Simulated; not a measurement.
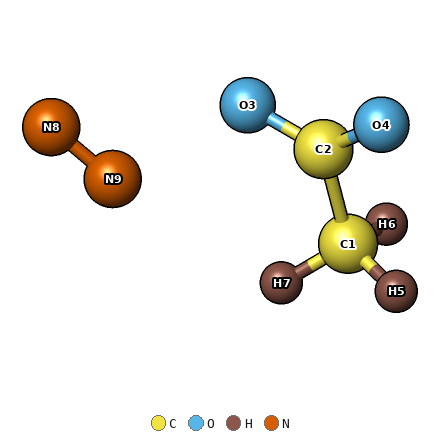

The system is the pair C₂H₃O₂···N₂, charge −1; the picture shows the reference structure. The turn is about an axis along (−1.00, 0.05, −0.02) in the frame of the relaxed pair, normal to the line between the partners. Coordinates scanned: (1) distance O3···N9; (2) turn of N8, N9 about O3. Grid: 15 × 15 points. At 41 points there is no value (left out of the scan, as a rule where atoms come close). Points are written as (first, second). Energies: eV, counted from the lowest grid point. Energies and slopes of some neighbouring points disagree (a jump in structure or state, or too coarse a mesh). Level of theory: RKS PBE-D4/def2-SVPD.

Its coordinates:

```csv
atom,x (Å),y (Å),z (Å)
C,-0.0621,-0.6176,-0.9950
C,0.1407,0.9033,-0.7139
O,0.0133,1.2538,0.5001
O,0.3873,1.6358,-1.7129
H,0.4131,-0.9150,-1.9502
H,-1.1505,-0.8250,-1.0711
H,0.3302,-1.2303,-0.1593
N,0.0265,0.2357,3.4901
N,-0.0986,-0.4407,2.6122
```

Range: distance O3···N9 from 2.277 to 4.277 Å; turn of N8, N9 about O3 from −120.0 to 120.0°.

What landscape does the calculation give?

Answer. The lowest grid point is at (2.750 Å, 0.0°). The highest grid point, (3.525 Å, −85.7°), lies 15.90 eV above the lowest. At the highest point the unbonded atoms C1···N9 come to 1.15 Å, against 3.64 Å at the lowest; the sum of their van der Waals radii is about 3.4 Å.

| turn of N8, N9 about O3 ↓, distance O3···N9 → | 2.277 | 2.326 | 2.408 | 2.508 | 2.623 | 2.750 | 2.887 | 3.034 | 3.190 | 3.354 | 3.525 | 3.703 | 3.888 | 4.079 | 4.277 |
| --- | --- | --- | --- | --- | --- | --- | --- | --- | --- | --- | --- | --- | --- | --- | --- |
| 120.0 | 0.30 | 0.24 | 0.17 | 0.11 | 0.07 | 0.04 | 0.03 | 0.03 | 0.04 | 0.05 | 0.06 | 0.07 | 0.09 | 0.10 | 0.11 |
| 102.9 | 0.27 | 0.22 | 0.16 | 0.11 | 0.07 | 0.05 | 0.05 | 0.05 | 0.05 | 0.06 | 0.08 | 0.09 | 0.10 | 0.11 | 0.12 |
| 85.7 | 0.27 | 0.22 | 0.16 | 0.11 | 0.08 | 0.06 | 0.05 | 0.06 | 0.06 | 0.07 | 0.08 | 0.10 | 0.11 | 0.12 | 0.13 |
| 68.6 | 0.25 | 0.20 | 0.15 | 0.10 | 0.07 | 0.05 | 0.05 | 0.06 | 0.06 | 0.07 | 0.09 | 0.10 | 0.11 | 0.12 | 0.13 |
| 51.4 | 0.21 | 0.17 | 0.12 | 0.08 | 0.05 | 0.04 | 0.04 | 0.05 | 0.06 | 0.07 | 0.08 | 0.10 | 0.11 | 0.12 | 0.13 |
| 34.3 | 0.17 | 0.13 | 0.09 | 0.05 | 0.03 | 0.03 | 0.03 | 0.04 | 0.05 | 0.07 | 0.08 | 0.09 | 0.11 | 0.12 | 0.13 |
| 17.1 | 0.13 | 0.10 | 0.06 | 0.03 | 0.01 | 0.01 | 0.02 | 0.03 | 0.04 | 0.06 | 0.08 | 0.09 | 0.10 | 0.11 | 0.12 |
| 0.0 | 0.11 | 0.08 | 0.04 | 0.02 | 0.00 | 0.00 | 0.01 | 0.02 | 0.03 | 0.05 | 0.07 | 0.08 | 0.10 | 0.11 | 0.12 |
| −17.1 | 0.30 | 0.26 | 0.20 | 0.15 | 0.11 | 0.08 | 0.06 | 0.06 | 0.06 | 0.06 | 0.07 | 0.08 | 0.09 | 0.10 | 0.11 |
| −34.3 | 2.27 | 2.15 | 1.97 | 1.74 | 1.50 | 1.24 | 0.99 | 0.76 | 0.56 | 0.40 | 0.29 | 0.21 | 0.16 | 0.13 | 0.12 |
| −51.4 | 13.17 | 13.44 | 13.74 | 13.66 | 12.64 | 10.82 | 8.65 | 6.49 | 4.62 | 3.15 | 2.07 | 1.31 | 0.80 | 0.48 | 0.29 |
| −68.6 | – | – | – | – | – | – | – | – | 14.72 | 10.33 | 7.26 | 4.87 | 3.06 | 1.82 | 1.02 |
| −85.7 | – | – | – | – | – | – | – | – | – | – | 15.90 | 11.42 | – | 4.91 | 2.83 |
| −102.9 | – | – | – | – | – | – | – | – | – | – | – | – | 13.25 | 7.86 | 4.52 |
| −120.0 | – | – | – | – | – | – | – | – | – | – | 14.36 | 8.90 | 5.44 | 3.22 | 1.83 |

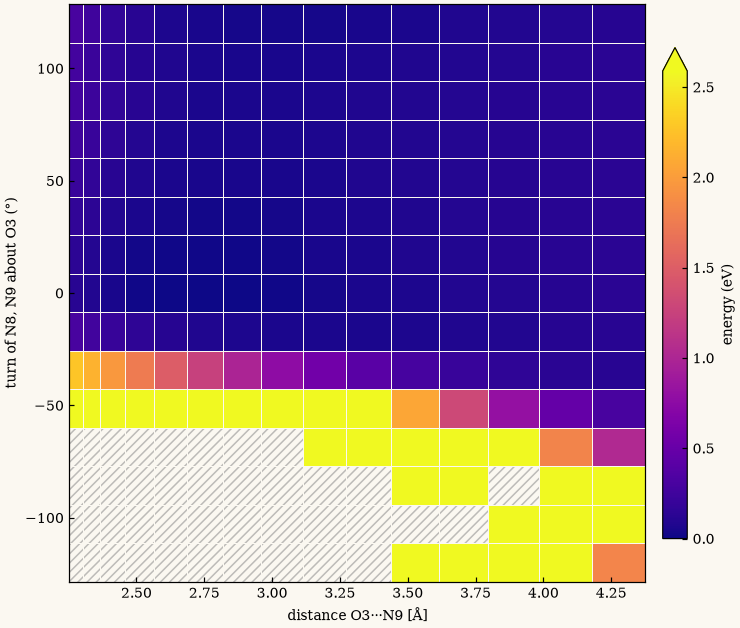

Drawn: one coloured cell a grid point, one colour for all values above the top of the scale, hatched blanks where no value was computed.

Each point was launched as `dft run input.yaml --threads 1 --pin off --max-ram 2560MiB --backend cpu --events-out ev --progress --plain --runs-dir out`. Time for the 184 points that were run: 19 min on 1 thread of Arm Neoverse V2, with other jobs on the host.
